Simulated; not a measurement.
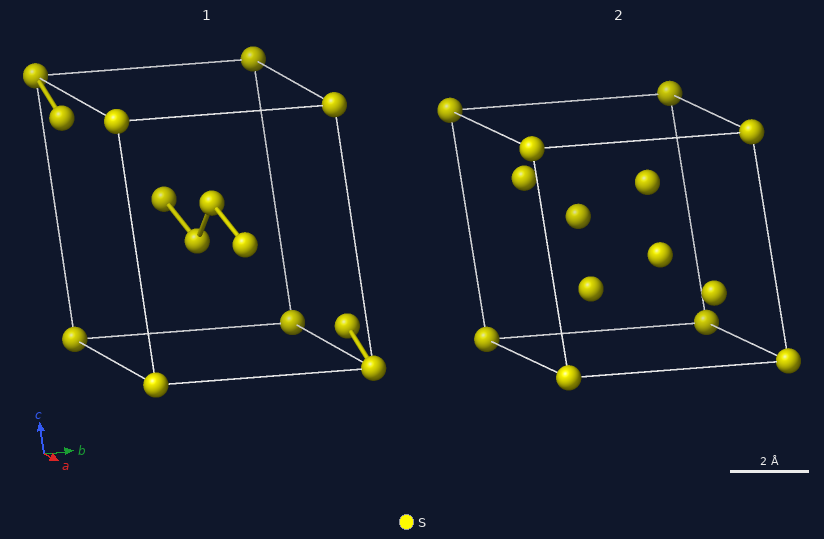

Two geometries of a crystal of S (built on the Hg_14 type) (coarse preliminary run), drawn at one scale. One is the start of a relaxation, the other its converged end. Style: ball-and-stick. Shown: the cell of the calculation, slightly off an axis.

Theory: DFT PBE, scalar-relativistic, plane waves, PAW. Set-up: plane-wave cutoff 420 eV; k-point mesh 4 × 4 × 4; occupations gaussian; smearing width 0.1 eV; no spin polarisation; cell and atoms relaxed; force threshold 0.04 eV/Å; at most 70 steps.

Which of the two is the end point?

Answer. Structure 1 is the relaxed one. Case: Hg type (P2_1/c, No. 14). Over 32 accepted moves (39 points after the start) the energy falls by 1415 meV per atom. Largest force component: 0.73 eV/Å at the start, 0.0039 eV/Å at the end. Pressure: −11.28 GPa at the start and 0.01 GPa at the end. The line search rejected the trial steps at points 5, 11, 13, 19, 23, 29 of the run, counted from 0. At 1 point the geometry stayed and the basis and grid were re-selected for the new cell (energy shift of 1.0 meV per atom at most each time). The largest moves relative to the cell, 1.60 Å, are those of S atoms. Cell: a 5.643 → 5.589 Å (−1.0 %), b 6.133 → 6.078 Å (−0.9 %), c 6.127 → 7.001 Å (+14.3 %), β 114.4° → 114.8°. Volume +11.8 %. Some distances before and after: S–S 3.379 → 2.181 Å, S–S 3.153 → 1.970 Å. New near contacts form: S–S (3.15 → 1.97 Å), S–S (3.38 → 2.18 Å). The space group stays P2_1/c (No. 14).

Time and hardware: the PBE cell relaxation behind this (6 atoms in its input) took 2.6 min of wall time on one thread (processor not recorded). The program was a development build.
